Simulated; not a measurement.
**MoS$_{2}$: density, localisation and related maps**

```
Mo S
1.0
     5.16562    0.00000    0.00000
     0.00000    5.94807    0.00000
     0.00000    0.00000    3.10146
Mo S
2 4
Direct
  0.50000 0.50000 0.50000
  0.00000 0.00000 0.00000
  0.68469 0.13618 0.50000
  0.31531 0.86382 0.50000
  0.18469 0.36382 0.00000
  0.81531 0.63618 0.00000
```

Space group Pnnm; a cell that goes back to a database of computed crystals (as listed there, or changed since), not necessarily the ambient phase; started from the MgF2-58 prototype, which need not be the ambient phase; computed without spin polarisation.

Computed with DFT, PBEsol, plane waves, PAW.

The density is the valence pseudo-density of a PAW calculation; it isn't the true density close to the nuclei.

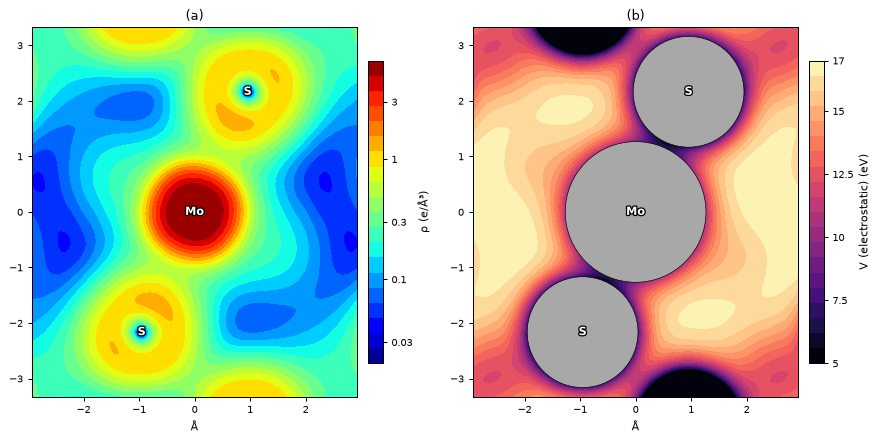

Figure 1. (a) valence pseudo-density; (b) electrostatic potential energy of an electron on the (001) plane of the conventional cell. Grey discs cover the atomic cores in the potential map.

### Describe what can be read from this map.

- Atoms in the plane: Mo and S.
- Mo–S (2.36 Å): ρ is about 0.6 e/Å³ halfway.
- Between the atoms the lowest density in this plane is 0.05 e/Å³.
- Outside the cores the potential energy rises away from the atoms and is highest about 2.0 Å from the nearest atoms; its zero is arbitrary.

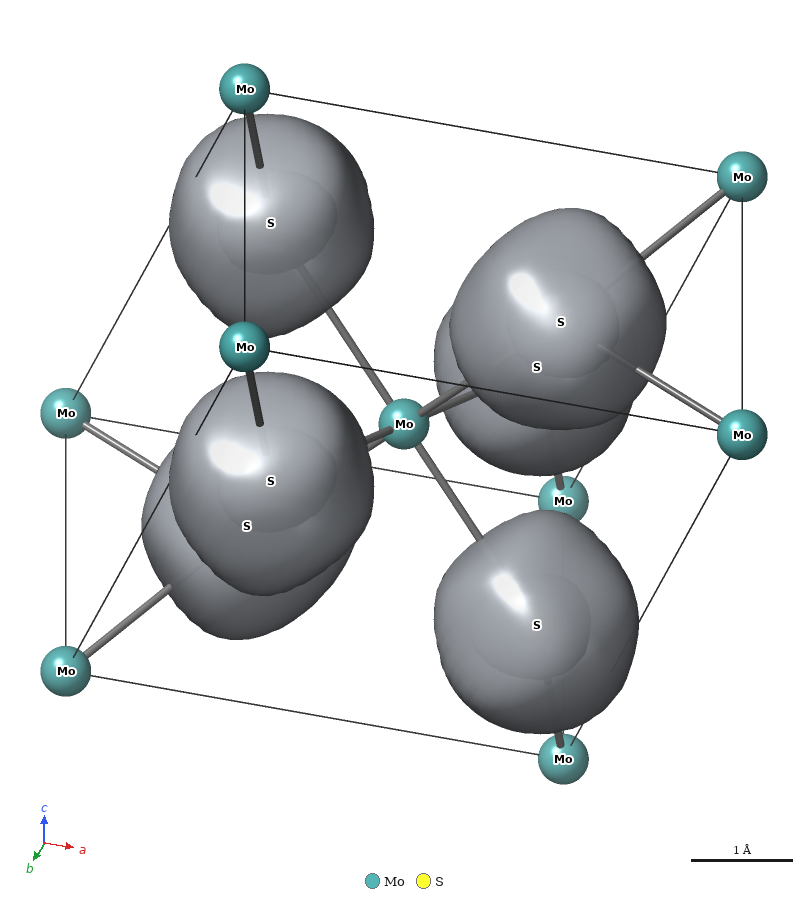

Figure 2. Isosurface of the electron localisation function at 0.7 (grey), seen at an oblique angle. Core shells and regions of very low density are left out. Sticks mark near contacts.

### Where are the electrons localised?

At this value the surface marks out four regions wrapped around S (the valence shell of each), counted in one cell of 6 atoms. Any copies at cell faces, edges or corners count once. Profiles from the grid: Mo–S (2.36 Å): the ELF peaks at about 0.90 in the valence shell of S, 0.8 Å from its nucleus, and is about 0.35 at the midpoint.

The PBEsol relaxation behind this (6 atoms in its input) took 47 s (wall time) on 2 threads of AMD EPYC 7R13 (Zen 3), with a peak memory of 0.47 GiB. Command: `dft run input.yaml --threads 2 --pin off --max-ram 29491MiB --backend cpu --events-out ev --progress --plain --runs-dir out`. The host was shared with other jobs. The program was a development build.
